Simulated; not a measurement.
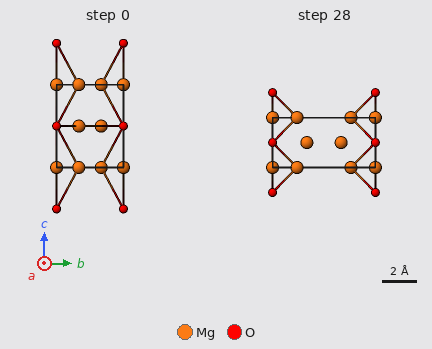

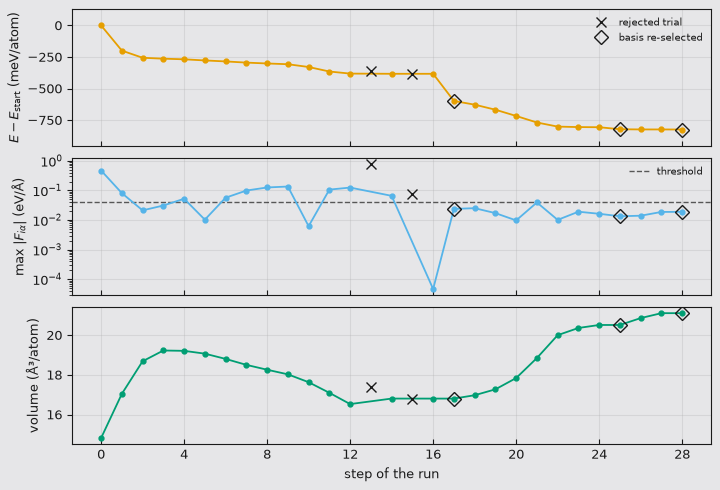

First and last geometry of a relaxation of crystalline Mg₅O (a generated structure, set up in P-62m) (coarse preliminary run), with the history of the run. A ball-and-stick model of the cell of the calculation, seen along the a axis.

These are results of an electronic-structure code, DFT PBE, scalar-relativistic, plane waves, PAW, not measurements.

Input
```yaml
crystal:
  lattice:
    - [4.5727278, 0.0, 0.0]
    - [-2.2863639, 3.96009844, 0.0]
    - [0.0, 0.0, 4.90878316]
  atoms:
    - { symbol: Mg, position: [0.0, 0.33176631, 0.0] }
    - { symbol: Mg, position: [0.66823369, 0.66823369, 0.0] }
    - { symbol: Mg, position: [0.33176631, 0.0, 0.0] }
    - { symbol: Mg, position: [0.66666667, 0.33333333, 0.5] }
    - { symbol: Mg, position: [0.33333333, 0.66666667, 0.5] }
    - { symbol: O, position: [0.0, 0.0, 0.5] }
basis:
  ecutwfc: 420
kpoints:
  mp_grid: { grid: [6, 6, 4] }
hamiltonian:
  xc: pbe
scf:
  occupations: { method: gaussian, width: 0.1 }
  lower_state_search: "off"
output:
  forces: true
  stress: true
  eigenvalues: true
relax:
  adjacent_minimum: "off"
  f_tol: 0.04
  max_steps: 70
  cell: { stress_tol: 0.4 }
```

Run as
```bash
dft run input.yaml --threads 1 --pin off --max-ram 2560MiB --backend cpu --events-out ev --progress --plain --runs-dir out
```

> Did the run converge, and what did it change?

It converged. The largest moves relative to the cell, 0.66 Å, are those of Mg1, Mg2 and Mg3. Mg2 goes along [1 1 0]. O stays in place. Cell: a = b 4.573 → 7.031 Å (+53.8 %), c 4.909 → 2.958 Å (−39.7 %). Volume +42.5 %. Some distances before and after: Mg1–Mg2 2.646 → 4.752 Å, Mg4–Mg5 2.640 → 4.059 Å, Mg4–O6 2.640 → 4.059 Å, Mg1–O6 2.885 → 2.230 Å. The space group stays P-62m (No. 189). The energy falls by 824 meV per atom in 23 accepted moves (28 points after the start). The largest force component goes from 0.47 to 0.019 eV/Å. Pressure: 21.45 GPa at the start and −0.05 GPa at the end. The line search rejected the trial steps at points 13, 15 of the run, counted from 0. The SCF was repeated 3 times at an unchanged geometry on a basis and grid sized afresh for the cell, which shifted the energy by 215 meV per atom at most.

Timing: the PBE cell relaxation behind this (6 atoms in its input) took 3.4 min (wall time) on one thread of Intel Xeon Platinum 8259CL (Skylake/Cascade Lake), with a peak memory of 0.44 GiB. The host was shared, and the program was a development build.
